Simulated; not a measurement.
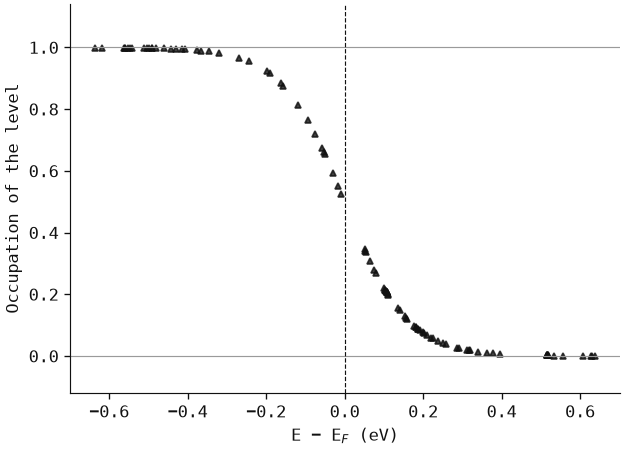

Occupations of the one-electron levels of the k mesh against their energy, from a run on TaS2, space group P-3m1, 3 atoms in the cell, with the program.

Which smearing scheme was used (Fermi-Dirac, Gaussian, Methfessel-Paxton or cold), and about what width?

Answer. Fermi-Dirac smearing with a width of 0.08 eV. The occupations stay between 0 and 1 and have long exponential tails; the slope at the Fermi level is 1/(4 × width).

Run time: the run behind this (3 atoms in its input) took 7 s on one thread (processor not recorded). The program was a development build.
